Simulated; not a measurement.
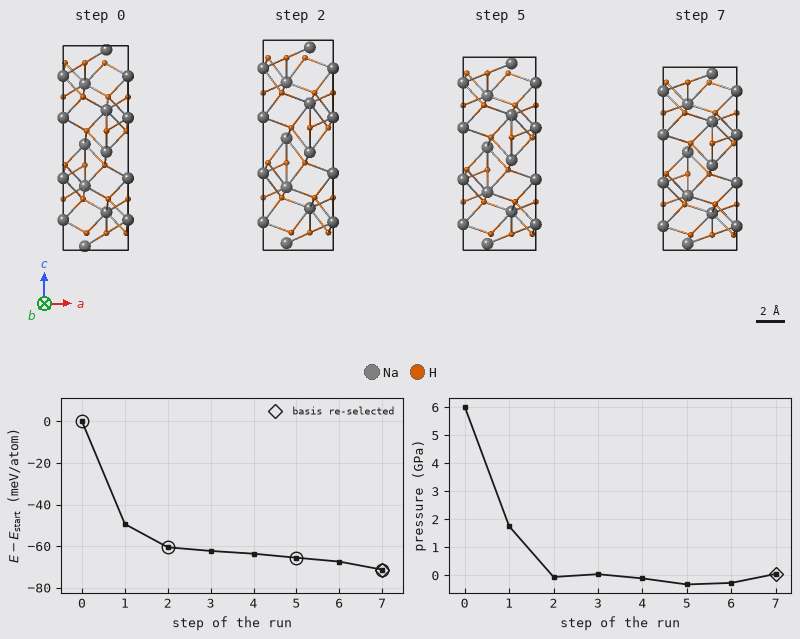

Frames of a relaxation of solid Na2H3 (built on the corundum_167 type) (coarse preliminary run), marked on the history of the run. The picture is a ball-and-stick view of the conventional cell (3 times the calculation's cell), seen along the b axis. Lengths and directions refer to the drawn axes.

Case: corundum type (R-3c, No. 167).

All numbers below come from DFT PBE, scalar-relativistic, plane waves, PAW.

Input file:
```yaml
crystal:
  lattice:
    - [2.6804539433, 1.5475608057, 4.8788287022]
    - [-2.6804539433, 1.5475608057, 4.8788287022]
    - [0.0, -3.0951216115, 4.8788287022]
  atoms:
    - { symbol: Na, position: [0.85218, 0.85218, 0.85218] }
    - { symbol: Na, position: [0.64782, 0.64782, 0.64782] }
    - { symbol: Na, position: [0.14782, 0.14782, 0.14782] }
    - { symbol: Na, position: [0.35218, 0.35218, 0.35218] }
    - { symbol: H, position: [0.05625, 0.44375, 0.75] }
    - { symbol: H, position: [0.75, 0.05625, 0.44375] }
    - { symbol: H, position: [0.44375, 0.75, 0.05625] }
    - { symbol: H, position: [0.94375, 0.55625, 0.25] }
    - { symbol: H, position: [0.25, 0.94375, 0.55625] }
    - { symbol: H, position: [0.55625, 0.25, 0.94375] }
basis:
  ecutwfc: 420
kpoints:
  mp_grid: { grid: [6, 6, 6] }
hamiltonian:
  xc: pbe
scf:
  occupations: { method: gaussian, width: 0.1 }
  lower_state_search: "off"
output:
  forces: true
  stress: true
  eigenvalues: true
relax:
  adjacent_minimum: "off"
  f_tol: 0.04
  max_steps: 70
  cell: { stress_tol: 0.4 }
```

Run as
```bash
dft run input.yaml --threads 1 --pin off --max-ram 2560MiB --backend cpu --events-out ev --progress --plain --runs-dir out
```

Describe the path.

The largest moves relative to the cell, 0.22 Å, are those of Na1, Na2, Na3 and Na4. Na3 goes along −c. Largest moves by element: Na 0.22 Å, H 0.08 Å. The drawn cell changes as follows: a = b 5.361 → 6.078 Å (+13.4 %), c 14.636 → 13.114 Å (−10.4 %); the volume changes by +15.2 %. Among the contacts that change: Na1–Na3 3.144 → 3.631 Å, Na1–H10 2.089 → 2.249 Å, Na1–H5 2.221 → 2.365 Å, Na1–Na2 2.991 → 3.117 Å. Bond angles that change, for instance: H5–Na3–H6 101.2° → 112.6°, H5–Na3–H8 86.4° → 76.2°, Na1–H10–Na3 93.6° → 103.8°. The space group stays R-3c (No. 167). The energy falls by 71.3 meV per atom in 6 accepted moves (7 points after the start). The largest force component goes from 0.19 to 0.008 eV/Å. The pressure goes from 6.02 to 0.05 GPa. The SCF was repeated once at an unchanged geometry on a basis and grid sized afresh for the cell, which shifted the energy by 3.9 meV per atom at most. Cost: 91 s on 1 thread of Intel(R) Xeon(R) Platinum 8259CL CPU @ 2.50GHz (Skylake/Cascade Lake), on a shared host, peak memory 0.46 GiB. Energy changes below include the shifts from bases selected anew. From step 0 to 2: H atoms move most (0.24 Å), volume +19.4 %, energy −60.5 meV per atom. From step 2 to 5: H atoms move most (0.12 Å), volume −0.7 %, energy −5.0 meV per atom. From step 5 to 7: H atoms move most (0.04 Å), volume −2.9 %, energy −5.7 meV per atom.

```
step  E − E(0), meV/atom  largest force component, eV/Å  pressure, GPa  volume, Å³/atom                      note
   0                0.00                         0.1947           6.02           12.143                          
   1              -49.35                         0.1245           1.76           13.812                          
   2              -60.52                         0.0537          -0.06           14.499                          
   3              -62.27                         0.0153           0.04           14.516                          
   4              -63.60                         0.0226          -0.11           14.553                          
   5              -65.54                         0.0258          -0.32           14.395                          
   6              -67.40                         0.0087          -0.27           13.983                          
   7              -71.26                         0.0080           0.05           13.983  same geometry, new basis
```
